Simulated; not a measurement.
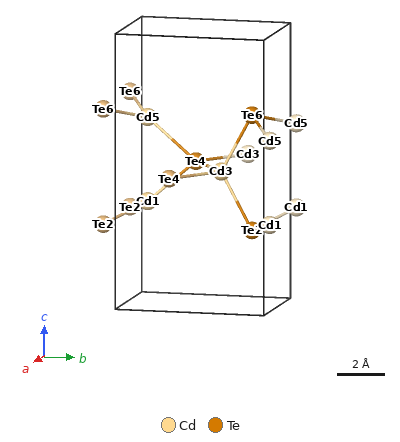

*The input geometry (ball-and-stick view of the cell of the calculation, with the vacuum cut short, seen slightly off an axis; neighbours outside the cell are drawn fainter; atoms are numbered from 1 in the order of the input). An atom can appear more than once, as a periodic image.*

# Single-point calculation, with input and output: CdTe

The run: single-point calculation of CdTe (slab, 6 atoms in the cell). Method and program: DFT, PBE, all-electron LAPW, non-relativistic, no spin polarisation.

It belongs to a series of runs on one base structure; here: no relativity, LAPW. Figures and captions count atoms from 1; the log counts them from 0 in places.

## What the program printed
```
LAPW: plane waves up to 8.164 Å⁻¹, error target 1.0e-3 eV per atom; Cd in spheres of 1.412 Å, 20 of its electrons in bands, Dirac shells []; Te in spheres of 1.388 Å, 24 of its electrons in bands, Dirac shells [] (how accurate: hamiltonian.pseudopotentials.lapw.basis_error, Limitations)
Engine: dft, aarch64-unknown-linux-gnu
Pseudopotentials: kind: all_electron
Pseudopotential: Cd, LAPW, valence charge 20, lapw/all_electron/none/Cd, Schrödinger's equation, point nucleus
Pseudopotential: Te, LAPW, valence charge 24, lapw/all_electron/none/Te, Schrödinger's equation, point nucleus
Functional definition: PBE
  parameter kappa = 0.804
  parameter beta = 0.06672455060314922
  exchange = pbe_x(kappa = kappa, mu = beta*pi^2/3)
  correlation = pbe_c(beta = beta)
Crystal: 6 atoms, lattice volume = 639.965 Å³
Basis set: ecut = 253.9427044186609 eV, 5853 PW (Γ), exchange–correlation at level 2
Bands: 80, of which v1, the nominal top of the filled ones, is band 66 counted from 1 (65 counted from 0)
Symmetry: 2 space group operations
Space group: Pm (ITA 6), of the structure as read, at distance tolerance 8.6e-5 Å
k-points: 12 of 24 (time reversal used)
Non-local potential: Cd, projectors of the file, none
Non-local potential: Te, projectors of the file, none
Initial density: superposition of atomic densities (neutral atoms: chi_scale 0, normalization atom)
Initial wavefunctions: plane waves of lowest kinetic energy (no species holds an atomic orbital)
Functional: x = pbe(κ = 0.804, μ = 0.2195149727645171), c = pbe(β = 0.06672455060314922)
iter 1 solved again at ethr=2.40e-3 eV; its pass at ethr=1.00e-1 eV (dr2=3.17e0 eV) is discarded
SCF iter   1: F=—  HF=-986223.592905 eV  |F-HF|=—  |Δ(HF+E_count)|=         —  Δρ=1.28e-2  dr2=3.19e0  ethr=2.40e-3  p=-0.000 e·Å  D=-5.98e-11 V/Å  ΔV_dip=0.00 eV  dr2_dipole=2.47e-8  V_vac-E_F(+/−)=4.73/4.73 eV  ⟨swp⟩=2.2  Hψ=6015  notcnv=0
efield: sawtooth ramp at fractional position 0.9500 (placed from the atoms, in the widest stretch of the axis that holds none; the zero of the levels goes with the place), width 0.1000; the density the first Hamiltonian is built on has a dipole p = -0.000 e·Å; the dipole correction subtracts the counter field D = -9.10e-13 V/Å, which shifts the + side's vacuum level by +0.00 eV against the − side's; the planar-averaged density in the ramp window peaks in size at 2.0e-7 e/Å³
preconditioner: auto → Resta (q_TF=auto, 2.097 Å⁻¹)  ε∞=2.0  [insulator: Δε(μ)=2.415 eV  Ē_g=10.912 eV  σ=0.020 eV  W_gap=1.00  n_scr=106 (ndim 8)  ℏωp=10.8 eV  f_vac=0.651  D(μ)=0.00/eV (n_scr^D=0)  ε∞_Penn≈2.0  vacuum switching on, ρ_ref=8.6e-3 e/Å³]
iter 2 solved again at ethr=2.30e-4 eV; its pass at ethr=2.40e-3 eV (dr2=3.04e-1 eV) is discarded
SCF iter   2: F=—  HF=-986222.583286 eV  |F-HF|=—  |Δ(HF+E_count)|=    1.01e0  Δρ=4.79e-3  dr2=3.03e-1  ethr=2.30e-4  p=-0.000 e·Å  D=-3.20e-5 V/Å  ΔV_dip=0.00 eV  dr2_dipole=1.26e-8  V_vac-E_F(+/−)=4.84/4.84 eV  ⟨swp⟩=2.0  Hψ=5074  notcnv=0
SCF iter   3: F=—  HF=-986222.515710 eV  |F-HF|=—  |Δ(HF+E_count)|=   6.76e-2  Δρ=2.57e-3  dr2=7.88e-2  ethr=2.30e-4  p=-0.000 e·Å  D=-7.46e-6 V/Å  ΔV_dip=0.00 eV  dr2_dipole=9.58e-9  V_vac-E_F(+/−)=4.57/4.57 eV  ⟨swp⟩=3.1  Hψ=3028  notcnv=0
SCF iter   4: F=—  HF=-986222.509300 eV  |F-HF|=—  |Δ(HF+E_count)|=         —  Δρ=7.46e-4  dr2=6.92e-3  ethr=5.97e-5  p=-0.000 e·Å  D=-3.59e-5 V/Å  ΔV_dip=0.00 eV  dr2_dipole=2.06e-8  V_vac-E_F(+/−)=4.57/4.57 eV  ⟨swp⟩=3.0  Hψ=2896  notcnv=0
the basis was enlarged: its passes take 585.0 KiB over the memory plan, 2 of 2 planned eigensolver slots
SCF iter   5: F=—  HF=-986222.509728 eV  |F-HF|=—  |Δ(HF+E_count)|=   4.28e-4  Δρ=1.82e-4  dr2=5.28e-4  ethr=5.24e-6  p=0.000 e·Å  D=5.64e-6 V/Å  ΔV_dip=-0.00 eV  dr2_dipole=4.39e-8  V_vac-E_F(+/−)=4.51/4.51 eV  ⟨swp⟩=3.0  Hψ=2941  notcnv=0
SCF iter   6: F=—  HF=-986222.509712 eV  |F-HF|=—  |Δ(HF+E_count)|=   1.51e-5  Δρ=6.21e-5  dr2=3.55e-5  ethr=4.00e-7  p=-0.000 e·Å  D=-3.88e-5 V/Å  ΔV_dip=0.00 eV  dr2_dipole=2.78e-8  V_vac-E_F(+/−)=4.51/4.51 eV  ⟨swp⟩=3.0  Hψ=2739  notcnv=0
SCF iter   7: F=—  HF=-986222.509742 eV  |F-HF|=—  |Δ(HF+E_count)|=   2.96e-5  Δρ=2.24e-5  dr2=4.74e-6  ethr=2.69e-8  p=0.000 e·Å  D=3.95e-6 V/Å  ΔV_dip=-0.00 eV  dr2_dipole=3.79e-8  V_vac-E_F(+/−)=4.51/4.51 eV  ⟨swp⟩=3.0  Hψ=2754  notcnv=0
SCF iter   8: F=—  HF=-986222.509747 eV  |F-HF|=—  |Δ(HF+E_count)|=   5.11e-6  Δρ=7.64e-6  dr2=5.81e-7  ethr=3.59e-9  p=-0.000 e·Å  D=-4.44e-5 V/Å  ΔV_dip=0.00 eV  dr2_dipole=4.56e-8  V_vac-E_F(+/−)=4.51/4.51 eV  ⟨swp⟩=3.1  Hψ=2776  notcnv=0  defer=1
SCF iter   9: F=—  HF=-986222.509748 eV  |F-HF|=—  |Δ(HF+E_count)|=   8.31e-7  Δρ=2.57e-6  dr2=2.49e-7  ethr=4.40e-10  p=0.000 e·Å  D=1.63e-5 V/Å  ΔV_dip=-0.00 eV  dr2_dipole=8.96e-8  V_vac-E_F(+/−)=4.51/4.51 eV  ⟨swp⟩=3.0  Hψ=2827  notcnv=0
SCF iter  10: F=-986222.509748 eV  HF=-986222.509748 eV  |F-HF|=4.77e-9  |Δ(HF+E_count)|=   1.04e-8  Δρ=1.25e-6  dr2=3.60e-8  ethr=1.89e-10  p=-0.000 e·Å  D=-3.11e-5 V/Å  ΔV_dip=0.00 eV  dr2_dipole=1.02e-8  V_vac-E_F(+/−)=4.51/4.51 eV  ⟨swp⟩=3.0  Hψ=2736  notcnv=0
SCF 1 converged in 10 iterations: F = -986222.509748 eV  dr2 = 3.60e-8
```

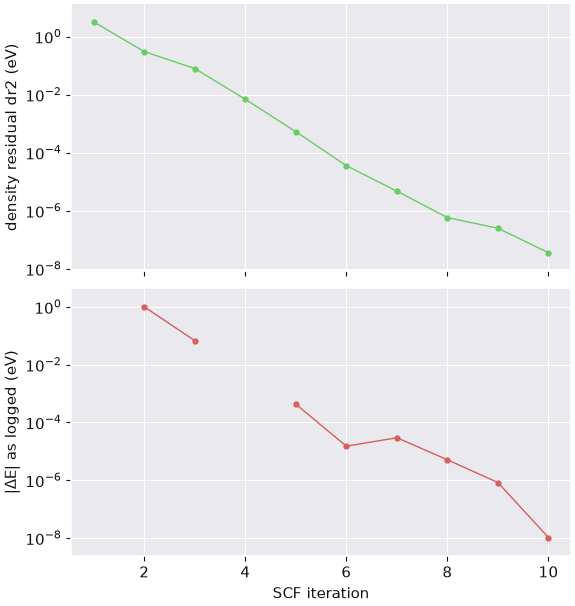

*Convergence of the self-consistent field: density residual dr2 and size of the energy change against the SCF iteration.*

The residual falls at every step.

```
SCF converged after 10 iterations
Free energy (F): -986222.509748 eV
Harris-Foulkes:  -986222.509748 eV  (|F-HF|=4.77e-9)
Internal energy: -986222.509748 eV  (E = F + TS)
E sigma→0 (E₀):  -986222.509748 eV
Fermi energy:    0.062203 eV
Dipole field:    D = -0.000031 V/Å  (p = -0.000110 e·Å, saw-weighted, corrected)
Work function:   Φ+ = 4.5108 eV   Φ− = 4.5102 eV
Levels:          The Fermi level and band energies are counted from a zero that moves with the ramp; work functions are not
--- Per-component energies (eV) ---
  E_band       = -6023.504434
  E_kinetic    = 985835.656653
  E_xc         = -26263.288701
  E_efield     = 0.000000  (sawtooth field / dipole correction)
  E_electrostatic = -1945794.877700  (all electrons and nuclei)
  E_smearing   = -0.000000  (= −TS)
  E_closure    = 0.000000  (closes the sum)
  E_atoms      = -986207.569010  (free atoms, spherical and without spin; not in F)
  Σ components = -986222.509748   (vs F -986222.509748, Δ=0.00e0)
  Basis errors (estimates in eV, not in F): energy 4.9e-4 per atom: plane waves 4.6e-4 (2.7e-4 summed), levels above the bands 1.0e-124, relativity 0.0e0, radial functions 3.9e-5, core shells 2.7e-7; eigenvalues (radial functions only) 9.2e-7; not estimated: angular momenta, meshes, grids; target (lapw.basis_error) 1.0e-3; muffin-tin radii Cd 1.412 Å, Te 1.388 Å
--- Forces (eV/Å), atoms counted from 1 ---
  atom   1  Cd     0.00000000     0.06063886    -0.09159428
  atom   2  Te     0.00000000    -0.06981500    -0.19771338
  atom   3  Cd     0.00000000    -0.06237188     0.00072091
  atom   4  Te     0.00000000     0.08163772    -0.00058905
  atom   5  Cd     0.00000000     0.05998109     0.09232124
  atom   6  Te     0.00000000    -0.07005219     0.19687656
  max |Σ_I F_I| component: 2.20e-5 eV/Å
--- Stress (GPa, compression-positive) ---
        0.286309       0.000000       0.000000
        0.000000       0.282924      -0.000476
        0.000000      -0.000476       0.334615
  P = ⅓ Tr σ = 0.3013 GPa (3.013 kbar)
--- Band table (eV; the first three rows and the last of 12) ---
  k-point 0: bands = ["-147.0505", "-146.6557", "-146.6551", "-106.7718", "-106.7340", "-106.7218", "-106.3754", "-106.3748", "-106.3504", "-106.3498", "-106.3152", "-106.3146", "-94.8813", "-94.8809", "-94.6621", "-62.1388", "-62.1379", "-62.0336", "-62.0330", "-62.0105", "-62.0101", "-61.8658", "-61.8399", "-61.8205", "-38.7108", "-38.7078", "-38.6963", "-38.6598", "-38.6559", "-38.3232", "-38.3226", "-38.3132", "-38.3125", "-38.2889", "-38.2883", "-38.2600", "-38.2594", "-38.2556", "-38.2550", "-10.7197", "-10.3986", "-10.3730", "-9.6849", "-9.6553", "-9.6528", "-9.6302", "-9.5729", "-9.5609", "-9.5559", "-9.5208", "-9.4382", "-9.4343", "-9.3932", "-9.3264", "-9.3204", "-8.7374", "-8.5069", "-4.2405", "-3.0931", "-3.0115", "-2.3338", "-2.2017", "-1.4128", "-1.3529", "-1.3028", "-0.8841", "1.1790", "1.9293", "2.1900", "2.4903", "3.5567", "3.8578", "3.9337", "4.2791", "4.5006", "4.6082", "4.6649", "5.3883", "5.6919", "5.8010"]
  k-point 1: bands = ["-147.0505", "-146.6557", "-146.6551", "-106.7718", "-106.7340", "-106.7218", "-106.3754", "-106.3748", "-106.3504", "-106.3498", "-106.3152", "-106.3146", "-94.8813", "-94.8809", "-94.6621", "-62.1388", "-62.1379", "-62.0336", "-62.0330", "-62.0105", "-62.0101", "-61.8658", "-61.8399", "-61.8205", "-38.7108", "-38.7078", "-38.6964", "-38.6598", "-38.6559", "-38.3232", "-38.3226", "-38.3132", "-38.3125", "-38.2889", "-38.2883", "-38.2600", "-38.2594", "-38.2556", "-38.2550", "-10.7098", "-10.3968", "-10.3739", "-9.6784", "-9.6566", "-9.6407", "-9.6264", "-9.5770", "-9.5720", "-9.5582", "-9.5209", "-9.4386", "-9.4364", "-9.3781", "-9.3250", "-9.2511", "-8.7292", "-8.6484", "-4.3159", "-3.4070", "-2.7628", "-2.0383", "-2.0079", "-1.4522", "-1.4041", "-1.2605", "-1.1158", "1.5132", "1.9253", "1.9438", "2.6279", "3.5357", "3.5594", "4.2996", "4.3591", "4.4728", "4.7292", "4.8772", "5.4833", "5.5691", "5.5751"]
  k-point 2: bands = ["-147.0505", "-146.6557", "-146.6551", "-106.7718", "-106.7340", "-106.7218", "-106.3754", "-106.3748", "-106.3504", "-106.3498", "-106.3152", "-106.3146", "-94.8813", "-94.8809", "-94.6621", "-62.1388", "-62.1379", "-62.0336", "-62.0330", "-62.0105", "-62.0101", "-61.8658", "-61.8399", "-61.8205", "-38.7108", "-38.7078", "-38.6963", "-38.6598", "-38.6559", "-38.3232", "-38.3226", "-38.3132", "-38.3125", "-38.2889", "-38.2883", "-38.2600", "-38.2594", "-38.2556", "-38.2550", "-10.7003", "-10.3947", "-10.3748", "-9.6709", "-9.6579", "-9.6263", "-9.6224", "-9.5847", "-9.5821", "-9.5608", "-9.5210", "-9.4428", "-9.4347", "-9.3730", "-9.3236", "-9.0968", "-8.8648", "-8.7208", "-4.3619", "-3.6121", "-2.5822", "-1.7937", "-1.6293", "-1.5901", "-1.5075", "-1.3953", "-1.1686", "1.5868", "1.7404", "2.1509", "2.8957", "3.4683", "3.5656", "4.1239", "4.3342", "4.5627", "4.9328", "5.0472", "5.1378", "5.2543", "5.7527"]
  k-point 11: bands = ["-147.0505", "-146.6557", "-146.6551", "-106.7718", "-106.7340", "-106.7218", "-106.3754", "-106.3748", "-106.3504", "-106.3498", "-106.3152", "-106.3146", "-94.8813", "-94.8809", "-94.6621", "-62.1388", "-62.1379", "-62.0336", "-62.0330", "-62.0106", "-62.0101", "-61.8659", "-61.8399", "-61.8205", "-38.7107", "-38.7078", "-38.6965", "-38.6595", "-38.6559", "-38.3230", "-38.3223", "-38.3132", "-38.3126", "-38.2891", "-38.2885", "-38.2600", "-38.2594", "-38.2556", "-38.2550", "-10.6612", "-10.4023", "-10.3776", "-9.6869", "-9.6438", "-9.6422", "-9.5996", "-9.5563", "-9.5446", "-9.5315", "-9.5215", "-9.4822", "-9.4075", "-9.3535", "-9.3236", "-8.5813", "-8.4979", "-8.3685", "-4.7774", "-4.2693", "-3.9633", "-2.4584", "-2.4146", "-2.3831", "-2.0500", "-1.3663", "-1.3203", "1.5196", "2.4291", "2.6431", "2.7524", "3.5589", "4.2821", "4.4134", "4.7542", "5.3796", "5.5527", "5.7653", "6.1704", "6.1787", "6.2839"]
```

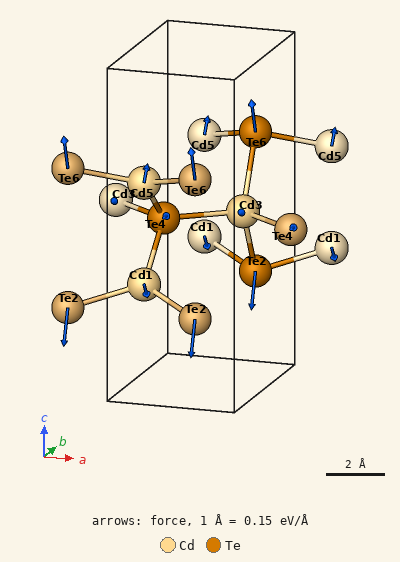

*Forces on the atoms as blue arrows (ball-and-stick view of the cell of the calculation, with the vacuum cut short, seen slightly off an axis; neighbours outside the cell are drawn fainter; atoms are numbered from 1 in the order of the input).*

The largest act on Te2, Te6 (0.21 eV/Å); Cd1, Cd5 (0.11 eV/Å); Te4 (0.08 eV/Å). The geometry is not a stationary point of this energy.

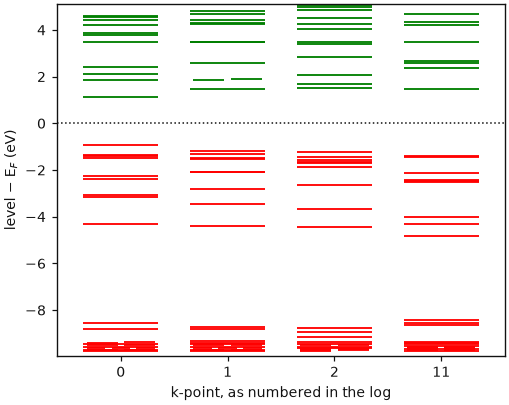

*Kohn–Sham levels near the Fermi level (dotted) at the few k-points that the log prints; levels within 0.02 eV of each other stand side by side.*

Among these points the highest filled and lowest empty levels are 2.06 eV apart; the gap on the full mesh, 1.89 eV, has an edge at a point that isn't printed.

The run was set up as follows.

## The input
```yaml
crystal:
  lattice:
    - [4.6780529383, 0.0, 0.0]
    - [0.0, 6.6157659109, 0.0]
    - [0.0, 0.0, 20.6781]
  atoms:
    - { symbol: Cd, position: [0.25, 0.0847967788, 0.4110102553] }
    - { symbol: Te, position: [0.75, 0.8759841736, 0.378148387] }
    - { symbol: Cd, position: [0.75, 0.6696327061, 0.4999966592] }
    - { symbol: Te, position: [0.25, 0.4087919991, 0.5000028109] }
    - { symbol: Cd, position: [0.25, 0.0848050016, 0.5889874455] }
    - { symbol: Te, position: [0.75, 0.8759893408, 0.6218544422] }
kpoints:
  mp_grid: { grid: [6, 4, 1] }
scf:
  occupations: { method: fermi_dirac, width: 0.02 }
hamiltonian:
  xc: pbe
  pseudopotentials:
    kind: all_electron
    lapw: { basis_error: 0.001 }
    relativity: none
output:
  forces: true
  stress: true
  eigenvalues: true
efield:
  axis: 3
  amplitude: 0
  dipole_correction: true
```

Run as:
```bash
dft run input.yaml --threads 2 --pin off --max-ram 4096MiB --backend cpu --events-out ev --progress --plain --runs-dir out
```

## Key numbers

```json
{"quantity": "outcome", "value": "converged"}
{"quantity": "electrons in bands", "value": "132"}
{"quantity": "free energy", "value": "−986222.5097 eV"}
{"quantity": "Fermi energy", "value": "0.062 eV"}
{"quantity": "gap on the k-point mesh", "value": "1.89 eV"}
{"quantity": "largest force (length of the vector)", "value": "0.210 eV/Å"}
{"quantity": "hardware", "value": "2 threads of Arm Neoverse V1, 24 GiB of memory available, shared host"}
{"quantity": "wall time", "value": "4 min (CPU time 7.9 min)"}
{"quantity": "peak memory", "value": "1.2 GiB"}
```
